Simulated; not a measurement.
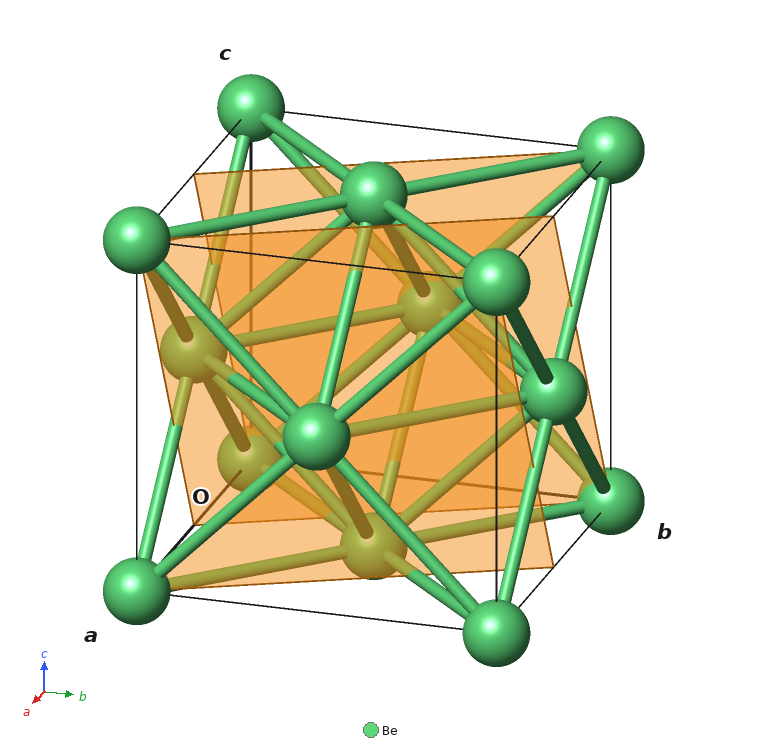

For Be, coordinates from a relaxation with DFT PBEsol, scalar-relativistic, plane waves, PAW; the starting structure was generated, so it need not be a known form of this composition: every member of one family of equally spaced planes, hx + ky + lz = a whole number, that cuts the unit cell is shaded (one member passes through the origin O). The drawing is computed from the coordinates (standard cell, symmetry found to 0.002 Å).

a = 3.146 Å, b = 3.146 Å, c = 3.146 Å, α = 90.00°, β = 90.00°, γ = 90.00°.

Question: Index the planes.

Answer: (2 1 −1); the opposite sign names the same planes. The member next to the origin meets the axes a at 1/2, b at 1, c at −1.

Question: What is the spacing?

Answer: d = 1.284 Å.

Question: Which atoms of the cell lie in these planes (within 0.03 Å)?

Answer: 2 of the 4 Be.

Question: The space group is Fm-3m (No. 225). How many reflections hkl are equivalent to this one (itself included), and does it occur?

Answer: 24 reflections are equivalent in the Laue class m-3m. The reflection is systematically absent, by the centring.

The PBEsol cell relaxation behind this took 14 s (wall time) on one thread (processor not recorded). The program was a development build.
